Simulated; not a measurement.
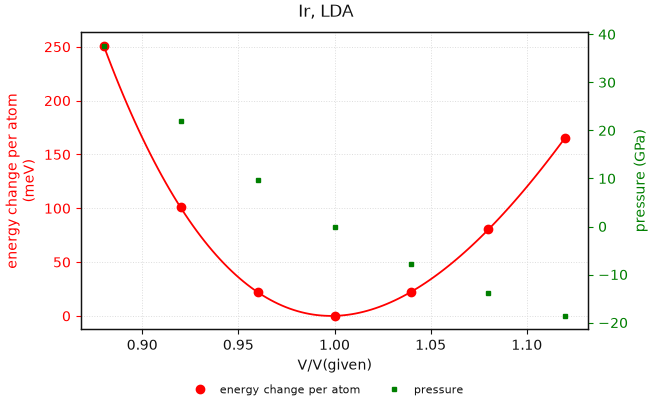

The picture above shows the energy change per atom and pressure against V/V(given) for Ir, space group Fd-3m (No. 227).

Cell as given: a = 3.873 Å, b = 3.873 Å, c = 3.873 Å, α = 60.00°, β = 60.00°, γ = 60.00°; 2 atoms.

Method: plane-wave DFT, scalar-relativistic PAW made under PBE with cores redone for the functional, no dispersion; the given relaxed cell is scaled uniformly, energy at zero smearing counts from the unscaled cell, pressure at the given Fermi-Dirac smearing is positive in compression. Level: LDA, no spin polarisation.

wave cutoff 420 eV; smearing width 0.1 eV; k mesh 11×11×11.

V(given) is 20.54 Å³/atom.

### What equilibrium volume and bulk modulus follow from the curve?

A third-order Birch–Murnaghan fit gives V0 = 20.50 Å³/atom, B0 = 218 GPa and B′ = 4.9.

### How does the pressure vary with V/V(given)?

It falls from 37.60 GPa at V/V(given) 0.88 to −18.61 GPa at 1.12, and changes sign near 1.00.

Time and hardware: 7 timed runs behind this (inputs of 2 atoms) took 0.57 to 0.87 s of wall time each (median 0.68 s), on 2 threads (processor not recorded). The program was a development build.
